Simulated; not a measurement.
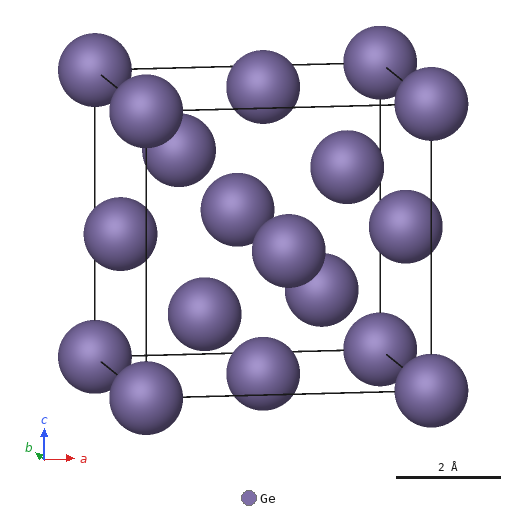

The figure gives a spheres-only picture of the atoms, viewed slightly off an axis. The wireframe shows the conventional unit cell.

Ge, diamond, space group Fd-3m (No. 227), a = 5.577 Å, b = 5.577 Å, c = 5.577 Å, α = 90.00°, β = 90.00°, γ = 90.00°. The cell started as a structure type filled with this element by a generator (whether the element takes this form wasn't checked). The cell was then strained or its atoms displaced on purpose. An electronic-structure calculation with the program was run on it.

This one geometry was computed with an electronic-structure code (DFT, plane waves, PAW) at three levels of theory: r2SCAN, PBE and HSE06. It was relaxed with r2SCAN and then strained.

Which level gives the highest pressure at this volume, and what does that say about its equilibrium volume?

Answer. Highest: PBE (7.2 GPa), which points to the largest equilibrium volume. Lowest, with the smallest volume: r2SCAN (4.2 GPa). Levels within 0.5 GPa of each other can't be told apart.

How does the band gap change with the level of theory?

Answer. PBE: a gap of 0.32 eV, indirect; r2SCAN: a gap of 0.62 eV, indirect; HSE06: a gap of 0.97 eV, indirect.

Collect the results in a table.

Answer.
| level | cutoff (eV) | k-mesh of the run's cell | gap (eV) | pressure (GPa) |
| --- | --- | --- | --- | --- |
| r2SCAN | 500 | 8×8×8 | 0.62 | 4.2 |
| PBE | 420 | 8×8×8 | 0.32 | 7.2 |
| HSE06 | 420 | 6×6×6 | 0.97 | 4.7 |

Gaps are taken on the k-mesh or band path of each run.

Wall-clock times with 2 atoms in the input: PBE single point, 0.92 s; r2SCAN single point, 1.9 s; HSE06 single point, 54 s. They ran on 4 threads (processor not recorded). Each time covers all that its run computed. The program was a development build.
